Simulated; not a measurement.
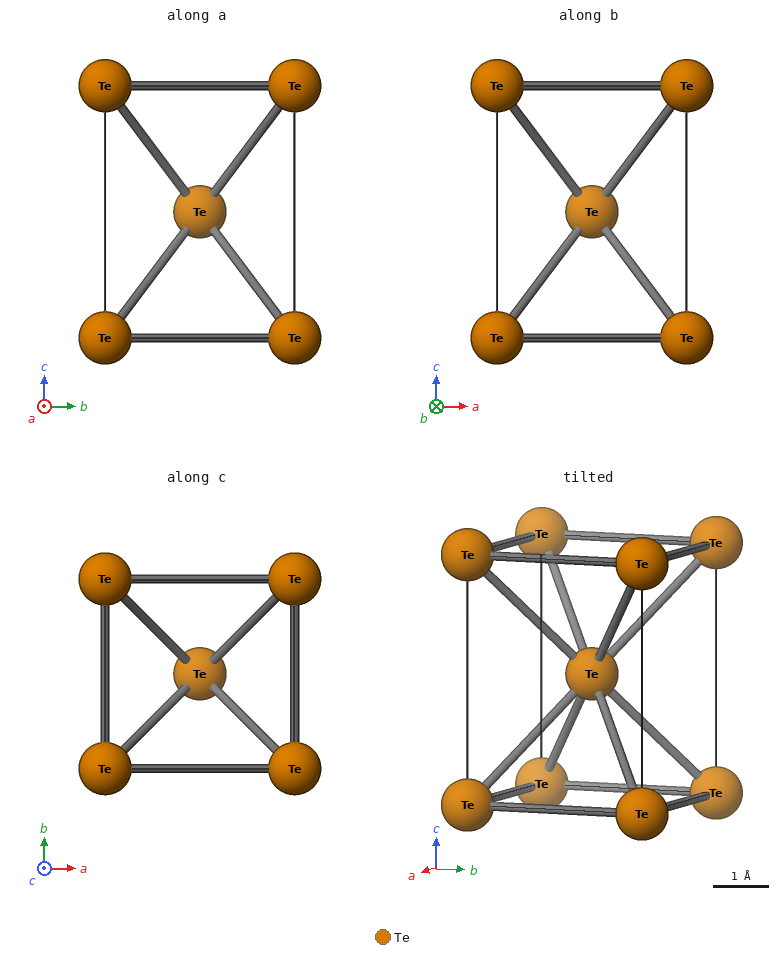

Structure drawing (ball-and-stick), viewed along the a axis, along the b axis, along the c axis and slightly off an axis. The lines enclose the conventional unit cell; boundary atoms appear with their images.

Lattice parameters: a = 3.4888 Å, b = 3.4888 Å, c = 4.6408 Å, α = 90.000°, β = 90.000°, γ = 90.000°.

Question: Express the structure as a CIF in P1 with every atom of the cell.

Answer:
```cif
data_structure
_symmetry_space_group_name_H-M 'P 1'
_symmetry_Int_Tables_number 1
_cell_length_a 3.4888
_cell_length_b 3.4888
_cell_length_c 4.6408
_cell_angle_alpha 90.000
_cell_angle_beta 90.000
_cell_angle_gamma 90.000
_cell_volume 56.49
loop_
_atom_site_label
_atom_site_type_symbol
_atom_site_fract_x
_atom_site_fract_y
_atom_site_fract_z
_atom_site_occupancy
Te1 Te 0.0000 0.0000 0.0000 1
Te2 Te 0.5000 0.5000 0.5000 1
```

The structure was taken from a structure type filled with this element by a generator (whether the element takes this form wasn't checked). The cell was then strained or its atoms displaced on purpose. A calculation with the program used it as input.

The run behind this took 5.2 s of wall time on one thread (processor not recorded). The program was a development build.
